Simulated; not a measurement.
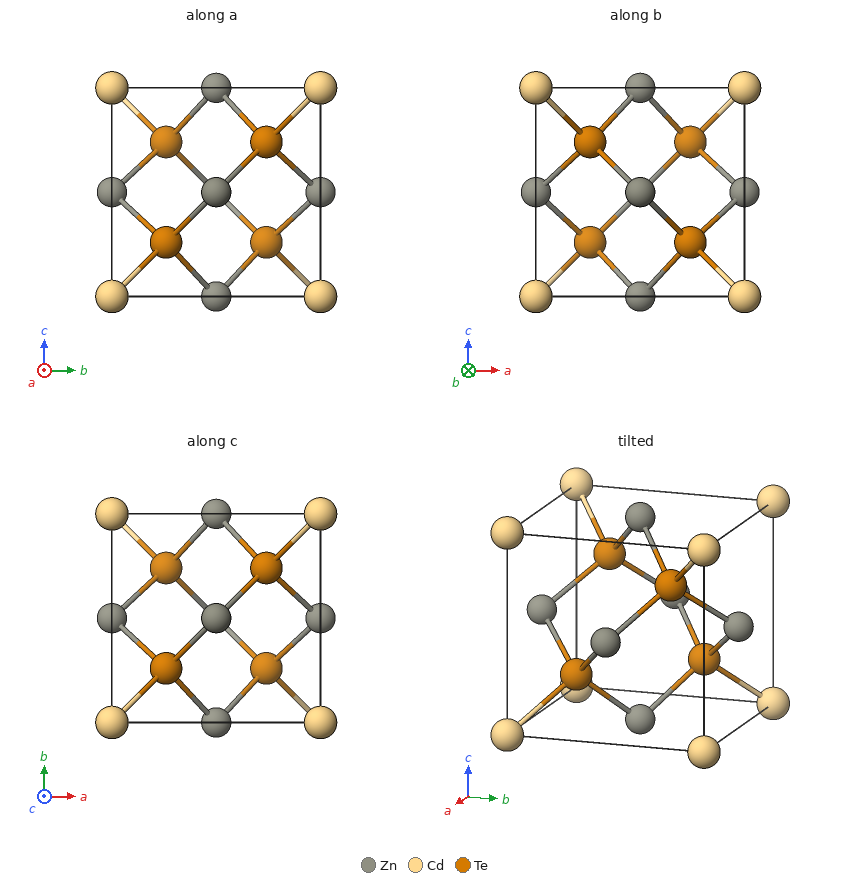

This ball-and-stick model is shown along the a axis, along the b axis, along the c axis and slightly off an axis. Thin lines show the conventional unit cell, with boundary atoms drawn in all their periodic places.

Lattice parameters: a = 6.2897 Å, b = 6.2897 Å, c = 6.2897 Å, α = 90.000°, β = 90.000°, γ = 90.000°.

Put the structure into a CIF with its space group and independent sites, with free fractional coordinates to two decimals.

```cif
data_structure
_symmetry_space_group_name_H-M 'P -4 3 m'
_symmetry_Int_Tables_number 215
_cell_length_a 6.2897
_cell_length_b 6.2897
_cell_length_c 6.2897
_cell_angle_alpha 90.000
_cell_angle_beta 90.000
_cell_angle_gamma 90.000
_cell_volume 248.83
loop_
_atom_site_label
_atom_site_type_symbol
_atom_site_symmetry_multiplicity
_atom_site_Wyckoff_symbol
_atom_site_fract_x
_atom_site_fract_y
_atom_site_fract_z
_atom_site_occupancy
Zn1 Zn 3 c 0.00 0.50 0.50 1
Cd1 Cd 1 a 0.00 0.00 0.00 1
Te1 Te 4 e 0.26 0.74 0.26 1
```

The cell started as a structure type filled with these elements by a generator (whether the compound takes this form wasn't checked). Earlier steps of the study, as a rule a relaxation of our own, may have changed the cell and positions, so they can lie some per cent off the listed ones. A calculation with the program used it as input.

Cost: the PBE phonon run behind this took 4.7 min on 4 threads of Arm Neoverse V1, with a peak memory of 3 GiB. The command was `dft run input.yaml --threads 4 --pin off --max-ram 8192MiB --backend cpu --events-out ev --progress --plain --runs-dir out`. The host was shared, so the time is rough. The program was a development build.
